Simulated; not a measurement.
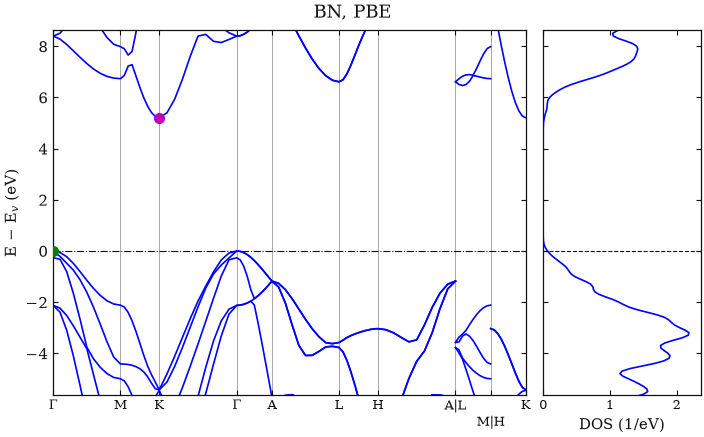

Band structure and density of states of wurtzite BN, space group P6_3mc (No. 186), 4 atoms in the cell, relaxed with r2SCAN (a = 2.544 Å, c = 4.208 Å (hexagonal axes)). Computed with an electronic-structure code: PBE, built-in PAW set, no spin polarisation, no spin-orbit coupling, 12×12×6 k mesh, 420 eV cutoff. Energies are counted from the top of the valence band. The DOS curve is built from the levels of the k mesh with Gaussians 0.55 eV wide, which also blur the band edges; ripples of that width can come from the mesh.

The bands leave a gap. The gap along this path is 5.21 eV and indirect, from the valence-band top at Γ to the conduction-band bottom at K; the smallest direct gap is 8.30 eV, between Γ and M. Two bands meet at the valence-band top at Γ: it is doubly degenerate (spin aside). The direct gaps are 8.40 eV at Γ, 10.19 eV at L and 10.64 eV at K.

LDA, GGA and most meta-GGA functionals understate gaps. The cell is at 5 GPa in this functional. The usual form of BN is layered hexagonal.

Cost: the PBE band structure behind this (4 atoms in its input) needed 2.2 s (wall time) on 2 threads of Arm Neoverse V1. Launch command: `dft run input.yaml --threads 2 --pin off --max-ram 2211MiB --backend cpu --events-out ev --progress --plain --runs-dir out`. The host was shared, so the time is rough. The program was a development build.
